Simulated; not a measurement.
System: InGaP2 (ordered alloy on zincblende lattice), space group P-4m2, 4 atoms in the cell, relaxed with r2SCAN; a = 4.004 Å, c = 5.713 Å (tetragonal axes). Starting point: PBE, built-in PAW set, no spin polarisation, no spin-orbit coupling, 4×4×4 k mesh, 420 eV cutoff, fixed occupations. Many-body step: G0W0 with empty bands 273, screening cutoff 120 eV and frequency treatment contour deformation.

In PBE the smallest gap over these k points is 0.92 eV, with direct gaps of 0.92 eV at Γ, 1.90 eV at R and 3.98 eV at M.

**What does G0W0 give?**

Over the k points that were corrected, the smallest gap goes from 0.92 eV in PBE (direct at Γ) to 1.57 eV in G0W0 (direct at Γ), a change of +0.65 eV (+71 %). Counted from the valence top, the lowest empty level moves by +0.65 eV at Γ, +0.60 eV at R and +0.35 eV at M; over the 7 points that were corrected the shifts run from +0.35 to +0.65 eV: a spread of 0.30 eV on a mean of 0.55 eV, so one scissor shift doesn't describe this level. Only two empty levels a point were corrected, so a higher one could drop under them. The top filled level also moves against the valence top, by −0.10 eV at M. The quasiparticle weight (renormalisation factor) lies between 0.72 and 0.78 for the top filled and first empty levels.

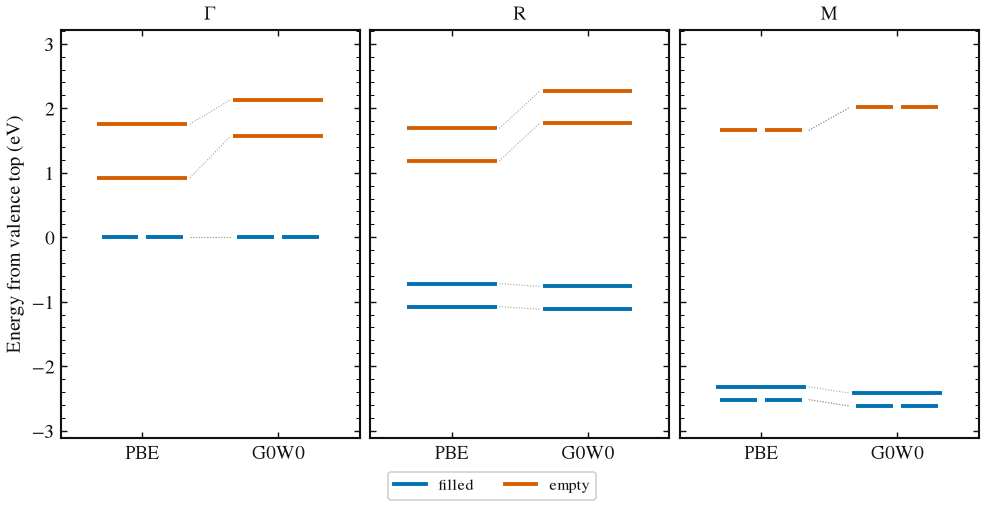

Levels at Γ, R and M in PBE and in G0W0, each set counted from its own valence top. Degenerate partners of corrected states are drawn at the same energy.

```
k point  PBE direct gap (eV)  G0W0 direct gap (eV)
      Γ                 0.92                  1.57
      R                 1.90                  2.54
      M                 3.98                  4.43
```

The filled d shell of Ga and In makes such GW gaps lie low. The GW screening of so narrow a gap isn't settled on this k mesh. Spin-orbit coupling is left out, which matters for In. The k mesh is thin for GW. The cell was built by a generator and needn't be a form met in nature. Bands, cutoffs and mesh are finite, so these values aren't at the basis limit.

The run behind this (4 atoms in its input) needed 3.9 min on 2 threads of Arm Neoverse V1. The command was `dft run input.yaml --threads 2 --pin off --max-ram 2211MiB --backend cpu --events-out ev --progress --plain --runs-dir out`. The host was shared, and the program was a development build.
